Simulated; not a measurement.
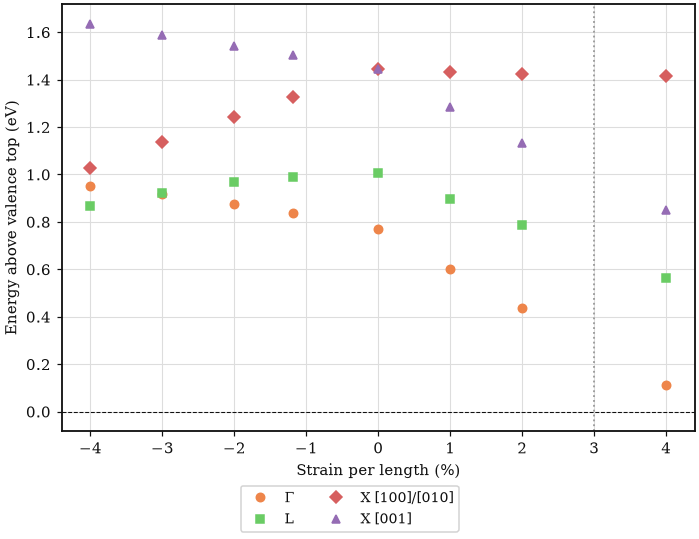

Lowest conduction level at each named k point, counted from the valence-band top at Γ. One run is left out (dotted line).

System: zincblende GaSb, space group F-43m, 2 atoms in the primitive cell, relaxed with r2SCAN; unstrained, cubic a = 6.132 Å. The cell is strained biaxially in the xy plane; the length along z is relaxed again with r2SCAN. Points keep the names of the unstrained cell; those that the strain makes unlike carry their directions on the cubic axes x, y, z. Computed with an electronic-structure code: HSE06, built-in PAW set, no spin polarisation, no spin-orbit coupling, 6×6×6 k mesh, 420 eV cutoff, Fermi-Dirac smearing of 0.02 eV.

```csv
strain,Γ (eV),L (eV),X [100]/[010] (eV),X [001] (eV)
−4 %,0.95,0.87,1.03,1.64
−3 %,0.92,0.92,1.14,1.59
−2 %,0.88,0.97,1.24,1.54
−1.18 %,0.84,0.99,1.33,1.50
0 %,0.77,1.01,1.45,1.45
+1 %,0.60,0.90,1.43,1.28
+2 %,0.44,0.79,1.42,1.13
+4 %,0.11,0.56,1.41,0.85
```

**What does the missing run, at +3 %, give?**

Fits through the other points give 0.30 eV at Γ, 0.70 eV at L, 1.44 eV at X [100]/[010] and 1.01 eV at X [001] (parabolas). The run itself gives 0.27, 0.68, 1.42 and 0.99 eV, within 0.03 eV of the estimates.

**How does the strain split the X points of the conduction band?**

Unstrained, the X points are equivalent. At −4 % the lowest conduction level is 1.03 eV at X [100]/[010] and 1.64 eV at X [001] above the valence top, a splitting of 0.61 eV, or 152 meV for each 1 % of strain on average.

The strain splits the threefold valence top at Γ, and levels count from its highest part. The PAW data sets were made with another functional. Spin-orbit coupling is left out, which matters for Sb. The k mesh is thin for exact exchange.

Cost: 9 timed runs behind this (HSE06 single point; inputs of 2 atoms) took 26 to 57 s of wall time each (median 31 s), on 2 to 4 threads of AMD EPYC 7R13 (Zen 3) or Arm Neoverse V1, plus one NVIDIA H100 GPU for 8 of the runs. Launch command of the longest: `dft run input.yaml --threads 4 --pin off --max-ram 3686MiB --backend cpu --events-out ev --progress --plain --runs-dir out`. The hosts were shared, and the program was a development build.
